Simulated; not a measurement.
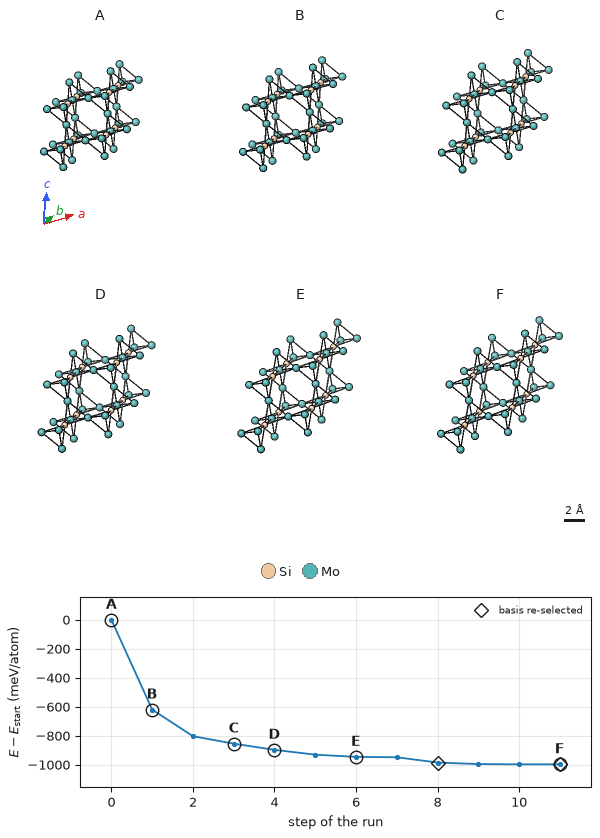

Frames of a relaxation of a crystal of SiMo₃ (a generated structure, set up in R-3m) (coarse preliminary run), marked on the history of the run. Style: ball-and-stick. Shown: the cell of the calculation, slightly off an axis.

Level of theory: DFT PBE, scalar-relativistic, plane waves, PAW.

The input:
```yaml
crystal:
  lattice:
    - [2.49379757, 1.4397947, 3.24214792]
    - [-2.49379757, 1.4397947, 3.24214792]
    - [0.0, -2.87958939, 3.24214792]
  atoms:
    - { symbol: Si, position: [0.0, 0.0, 0.0] }
    - { symbol: Mo, position: [0.0, 0.0, 0.5] }
    - { symbol: Mo, position: [0.5, 0.0, 0.0] }
    - { symbol: Mo, position: [0.0, 0.5, 0.0] }
basis:
  ecutwfc: 420
kpoints:
  mp_grid: { grid: [6, 6, 6] }
hamiltonian:
  xc: pbe
scf:
  occupations: { method: gaussian, width: 0.1 }
  lower_state_search: "off"
output:
  forces: true
  stress: true
  eigenvalues: true
relax:
  adjacent_minimum: "off"
  f_tol: 0.04
  max_steps: 70
  cell: { stress_tol: 0.4 }
```

Run as
```bash
dft run input.yaml --threads 1 --pin off --max-ram 2560MiB --backend cpu --events-out ev --progress --plain --runs-dir out
```

> What happens along the run?

No atom moves by more than 0.005 Å relative to the cell. The drawn cell changes as follows: a = b = c 4.336 → 5.189 Å (+19.7 %), α 70.2° → 58.4°, β 70.2° → 58.4°, γ 70.2° → 58.4°; the volume changes by +36.3 %. Among the contacts that change: Si1–Mo2 2.168 → 2.595 Å, Mo2–Mo3 2.494 → 2.532 Å. Among the angles between lasting bonds that change: Mo2–Si1–Mo3 70.2° → 58.4°, Mo2–Si1–Mo3 109.8° → 121.6°, Si1–Mo3–Mo2 125.1° → 119.2°. The space group stays R-3m (No. 166). The energy falls by 997 meV per atom in 9 accepted moves (11 points after the start). All forces vanish by symmetry, so only the cell relaxes. Pressure: 55.31 GPa at the start and 0.11 GPa at the end. At 2 points the geometry stayed and the basis and grid were re-selected for the new cell (energy shift of 36.4 meV per atom at most each time). Energy changes below include the shifts from bases selected anew. From step 0 to 1: volume +15.4 %, energy −619 meV per atom. From step 1 to 3: volume +15.6 %, energy −235 meV per atom. From step 3 to 4: volume +0.9 %, energy −42.9 meV per atom. From step 4 to 6: volume −0.9 %, energy −48.6 meV per atom. From step 6 to 11: volume +2.1 %, energy −51.5 meV per atom.

Run time: the PBE cell relaxation behind this (4 atoms in its input) took 57 s (wall time) on one thread of Arm Neoverse V1, with a peak memory of 0.39 GiB. The host was shared, so the time is rough. The program was a development build.
